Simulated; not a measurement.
System: NaI (wurtzite type before relaxing), space group P6_3mc, 4 atoms in the cell, relaxed with r2SCAN; unstrained, a = 5.416 Å, c = 6.459 Å (hexagonal axes). The cell is sheared in the xy plane (engineering strain), and the atoms are relaxed again with r2SCAN. Points keep the names of the unstrained cell; those that the strain makes unlike carry their reduced coordinates. Computed with an electronic-structure code: PBE, built-in PAW set, no spin polarisation, no spin-orbit coupling, 6×6×4 k mesh, 420 eV cutoff, Fermi-Dirac smearing of 0.02 eV.

At 0 % the lowest conduction levels at the points plotted lie 3.57 eV (Γ), 5.04 eV (M (½ ½ 0)), 5.04 eV (M (0 ½ 0)) and 5.04 eV (M (½ 0 0)) above the valence top at Γ.

How does each level move from −1.5 % to +5.8 %?

Answer. Γ stays within 0.01 eV, M (½ ½ 0) falls by 0.11 eV, M (0 ½ 0) stays within 0.01 eV and M (½ 0 0) rises by 0.13 eV. Unstrained, the M points are equivalent. At +5.8 % the lowest conduction level is 4.95 eV at M (½ ½ 0), 5.06 eV at M (0 ½ 0) and 5.15 eV at M (½ 0 0) above the valence top, a splitting of 0.19 eV, or 33 meV for each 1 % of strain on average. The lowest is the one at Γ, over the whole range, so among these points the gap stays direct.

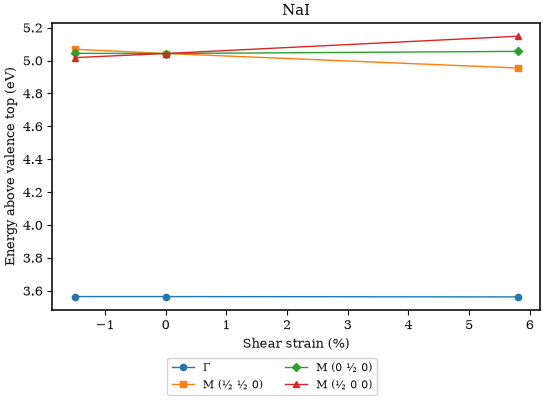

Lowest conduction level at each named k point, counted from the valence-band top at Γ.

| strain | Γ (eV) | M (½ ½ 0) (eV) | M (0 ½ 0) (eV) | M (½ 0 0) (eV) |
| --- | --- | --- | --- | --- |
| −1.5 % | 3.57 | 5.07 | 5.04 | 5.02 |
| 0 % | 3.57 | 5.04 | 5.04 | 5.04 |
| +5.8 % | 3.56 | 4.96 | 5.06 | 5.15 |

Spin-orbit coupling is left out, which matters for I. LDA, GGA and most meta-GGA functionals understate gaps. The usual form of NaI is rocksalt.

Run times: 3 timed runs behind this (PBE single point; inputs of 4 atoms) needed 5 to 7.6 s of wall time each, on 4 threads of AMD EPYC (Zen 3), where recorded. Launch command of the longest: `dft run input.yaml --threads 4 --pin off --max-ram 4608MiB --backend cpu --events-out ev --progress --plain --runs-dir out`. Some hosts were shared, and the program was a development build.
